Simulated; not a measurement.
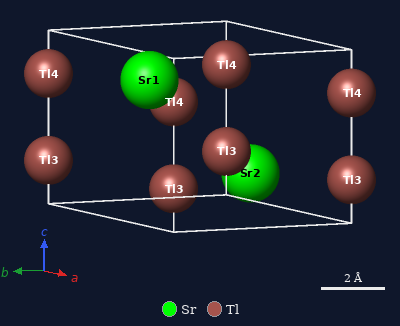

This is the input geometry for a relaxation of crystalline SrTl (a generated structure, set up in P6_3/mmc). The picture is a spheres-only view of the cell of the calculation, seen from a free direction.

These are results of DFT PBE, scalar-relativistic, plane waves, PAW, not measurements.

Input file:
```yaml
crystal:
  lattice:
    - [5.8663690827, 0.0, 0.0]
    - [-2.9331845413, 5.0804246536, 0.0]
    - [0.0, 0.0, 5.7019897749]
  atoms:
    - { symbol: Sr, position: [0.3333333333, 0.6666666667, 0.75] }
    - { symbol: Sr, position: [0.6666666667, 0.3333333333, 0.25] }
    - { symbol: Tl, position: [0.0, 0.0, 0.25] }
    - { symbol: Tl, position: [0.0, 0.0, 0.75] }
basis:
  ecutwfc: 420
kpoints:
  mp_grid: { grid: [12, 12, 8] }
hamiltonian:
  xc: pbe
scf:
  occupations: { method: gaussian, width: 0.1 }
output:
  forces: true
  stress: true
  eigenvalues: true
  write_density: true
  write_potential: true
  elf: true
  volumetric_format: npy
relax:
  adjacent_minimum: "off"
  f_tol: 0.01
  max_steps: 80
  cell: { stress_tol: 0.05 }
```

Launched with:
```bash
dft run input.yaml --threads 1 --pin off --max-ram 2560MiB --backend cpu --events-out ev --progress --plain --runs-dir out
```

**Predict the outcome.**

The atoms keep their places relative to the cell (all moves are under 0.005 Å). Cell: a = b 5.866 → 5.839 Å (−0.5 %), c 5.702 → 5.839 Å (+2.4 %). Volume +1.5 %. Some distances before and after: Tl3–Tl4 2.851 → 2.919 Å, Sr1–Tl4 3.387 → 3.371 Å. The space group stays P6_3/mmc (No. 194). The energy falls by 6.4 meV per atom in 3 accepted moves (4 points after the start). All forces vanish by symmetry, so only the cell relaxes. The pressure goes from 0.45 to 0.00 GPa. At 1 point the geometry stayed and the basis and grid were re-selected for the new cell (energy shift of 0.1 meV per atom at most each time).

Final geometry:

```
Sr Tl
1.0
     5.83927    0.00000    0.00000
    -2.91963    5.05695    0.00000
     0.00000    0.00000    5.83853
Sr Tl
2 2
Direct
  0.33333 0.66667 0.75000
  0.66667 0.33333 0.25000
  0.00000 0.00000 0.25000
  0.00000 0.00000 0.75000
```

The end point in the same view:

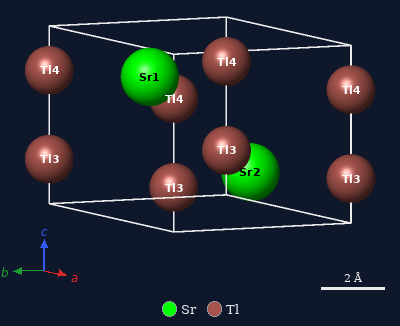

Cost: the PBE cell relaxation behind this (4 atoms in its input) took 2.4 min (wall time) on one thread of Arm Neoverse V1, with a peak memory of 0.63 GiB. The host was shared with other jobs. The program was a development build.
